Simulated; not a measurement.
System: SnCl₂.

Calculation: relaxed lattice of one prototype by several density functionals, zero stress, symmetry kept, spin-unpolarised plane waves.

prototype 1T (CdI2) bulk; atoms in cell 3; periodic directions 3.

Describe the result: the volume per atom by functional. The cases: PBE-D3(BJ); PBE-D4; r2SCAN+rVV10.

r2SCAN+rVV10 gives 29.623 Å³, PBE-D3(BJ) 30.154 Å³ and PBE-D4 30.618 Å³.

```tsv
functional	volume per atom (Å³)	lattice constant a (Å)	lattice constant c (Å)
PBE-D3(BJ)	30.154	4.250	5.784
PBE-D4	30.618	4.295	5.751
r2SCAN+rVV10	29.623	4.230	5.734
```

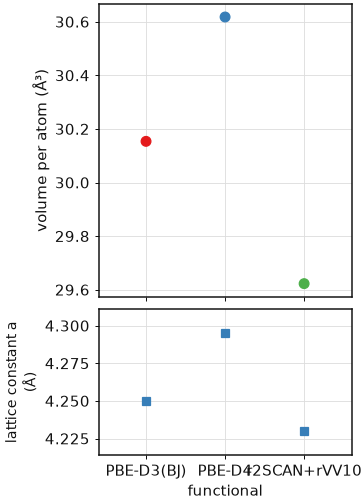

Cost: 3 timed runs behind this (inputs of 3 atoms) needed 7.5 to 29 s of wall time each, on 2 threads of Arm Neoverse V1. The hosts were shared, and the program was a development build.
